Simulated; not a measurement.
System: NbPS.

The calculation's input:

```
crystal:
  lattice:
    - [-1.7307788858, 2.3643631281, 5.9976243356]
    - [1.7307788858, -2.3643631281, 5.9976243356]
    - [1.7307788858, 2.3643631281, -5.9976243356]
  atoms:
    - { symbol: Nb, position: [0.1237594777, 0.6237594777, 0.5] }
    - { symbol: Nb, position: [0.8762405223, 0.3762405223, 0.5] }
    - { symbol: P, position: [0.7379179686, 0.0, 0.7379179686] }
    - { symbol: P, position: [0.2620820314, 0.0, 0.2620820314] }
    - { symbol: S, position: [0.2870420293, 0.2870420293, 0.0] }
    - { symbol: S, position: [0.7129579707, 0.7129579707, 0.0] }
basis:
  ecutwfc: 420
kpoints:
  mp_grid: { grid: [12, 12, 12] }
  band_path:
    path:
      - [[0.0, 0.0, 0.0], [0.5, 0.5, -0.5], [0.27081923, 0.72918077, -0.27081923]]
      - [[-0.27081923, 0.27081923, 0.27081923], [0.0, 0.0, 0.0], [0.28885168, -0.28885168, 0.28885168]]
      - [[0.71114832, 0.28885168, -0.28885168], [0.5, 0.5, -0.5]]
      - [[0.0, 0.0, 0.0], [0.0, 0.5, 0.0], [0.25, 0.25, 0.25], [0.5, 0.0, 0.0], [0.0, 0.0, 0.0], [0.0, 0.0, 0.5], [0.25, 0.25, 0.25]]
    npoints: 14
hamiltonian:
  xc: pbesol
scf:
  occupations: { method: gaussian, width: 0.1 }
  n_extra_bands: 15
output:
  forces: true
  stress: true
  eigenvalues: true
  populations: true
  dos: { projected: true, de: 0.02, nscf_kmesh: { grid: [15, 15, 15] } }
  bader: true
  write_density: true
  write_potential: true
  elf: true
  volumetric_format: npy
```

Command:

```sh
dft run input.yaml --threads 1 --pin off --max-ram 2560MiB --backend cpu --events-out ev --progress --plain --runs-dir out
```

Below, planes, directions and counts refer to the conventional cell (a = 3.46 Å, b = 4.73 Å, c = 12.00 Å, α = 90.00°, β = 90.00°, γ = 90.00°).

Space group Immm; a generated structure, not necessarily the stable one; computed pressure about −5 GPa in this cell.

Method: DFT PBEsol, scalar-relativistic, plane waves, PAW.

### Predict the valence pseudo-density and electron localisation function between the atoms.

P–P (2.25 Å): ρ is about 0.71 e/Å³ halfway; the ELF peaks at about 0.90 between the atoms.
Nb–S (2.60 Å): ρ at the midpoint is about 0.42 e/Å³; the ELF peaks at about 0.90 in the valence shell of S, 0.8 Å from its nucleus, and is about 0.45 at the midpoint.
Nb–Nb (2.97 Å): the density is about 0.3 e/Å³ at the midpoint; the ELF is about 0.40 at the midpoint.
Bader's partition of the density gives Nb +1.49, P −0.63 and S −0.86 e.

### Does the calculation make it a metal, or give it a gap?

It has no gap at the Fermi level in this calculation; for some compounds with open d or f shells that is a failure of the functional, or of the magnetic order tried, and not a property.

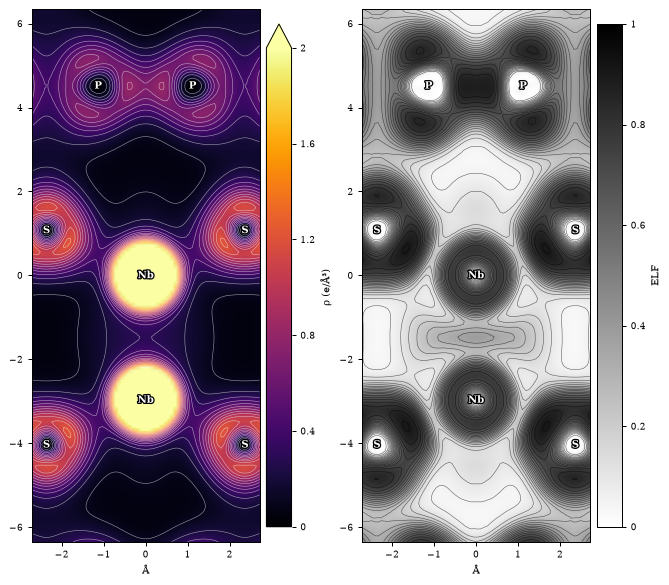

Computed valence pseudo-density and electron localisation function on the (100) plane of the conventional cell, in this order. 

In a PAW calculation such maps are meaningful between the atoms, not at the nuclei.

The PBEsol single point behind this (6 atoms in its input) took 4.7 min of wall time on one thread of Intel Xeon Platinum 8259CL (Skylake/Cascade Lake), with a peak memory of 1.4 GiB. The host was shared, so the time is rough. The program was a development build.
